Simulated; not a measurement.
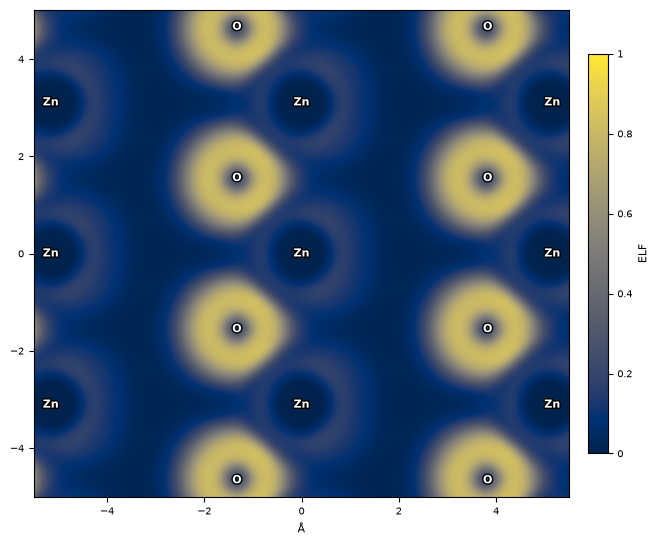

The picture shows: ZnO. ELF on the (010) plane of the conventional cell.

Space group P3₂21; a structure generated by program, which may or may not match a known phase; computed pressure about −6 GPa in this cell.

All numbers below come from DFT PBEsol, scalar-relativistic, plane waves, PAW.

In a PAW calculation such maps are meaningful between the atoms, not at the nuclei.

```xyz
6
Lattice="5.1567 0.0000 0.0000 -2.5784 4.4659 0.0000 0.0000 0.0000 3.1080" Properties=species:S:1:pos:R:3 pbc="T T T"
Zn    3.2378    0.0000    2.0720
Zn   -1.6189    2.8040    1.0360
Zn    0.9595    1.6618    0.0000
O     1.9055    0.0000    0.5180
O    -0.9527    1.6502    2.5900
O     1.6256    2.8157    1.5540
```

> Describe what can be read from this map.

The plane passes through Zn and O nuclei.
Zn–O (2.05 Å): the ELF peaks at about 0.85 in the valence shell of O, 0.6 Å from its nucleus, and is about 0.20 at the midpoint (no localised pair shows between them).

> How much charge does the calculation move between the atoms?

Electrons move from Zn towards O. Bader charges: Zn +1.19 and O −1.19 e.

> Metal or insulator at this level of theory?

It is gapped, with a Kohn–Sham gap of 0.63 eV on the k-point mesh, an upper bound to the gap of this method.

Time and hardware: the PBEsol single point behind this (6 atoms in its input) needed 2.6 min on one thread of Arm Neoverse V1, with a peak memory of 0.49 GiB. The command was `dft run input.yaml --threads 1 --pin off --max-ram 2560MiB --backend cpu --events-out ev --progress --plain --runs-dir out`. The host was shared, and the program was a development build.
